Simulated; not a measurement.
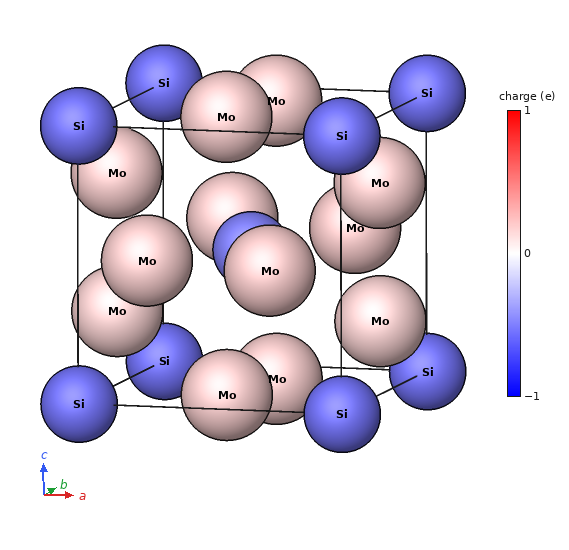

Structure drawing (spheres-only), viewed slightly off an axis. Atoms at the boundary of the simulation cell (the box) are drawn once for each face, edge or corner they touch. The atoms of this SiMo₃ cell are coloured by their Bader charge.

Computational set-up: DFT, PAW plane waves, PBE, wavefunction cutoff 420 eV, Brillouin-zone sampling on a 4×4×4 mesh, Fermi-Dirac smearing of 0.1 eV, no spin polarisation.

What charges do the elements carry?

Answer. Most positive: Mo; most negative: Si. Charges: about Si -0.5 e; Mo +0.1 to +0.2 e.

Provenance: a known structure type with the cell strained and the atoms shaken on purpose; not relaxed. The program was used for an electronic-structure calculation on it.

At this level of theory the cell isn't at rest (force components up to 1.8 eV/Å), so its distances can differ from those at equilibrium, the more so the softer the solid.

Run time: the run behind this (8 atoms in its input) took 96 s (wall time) on 2 threads (processor not recorded). The program was a development build.
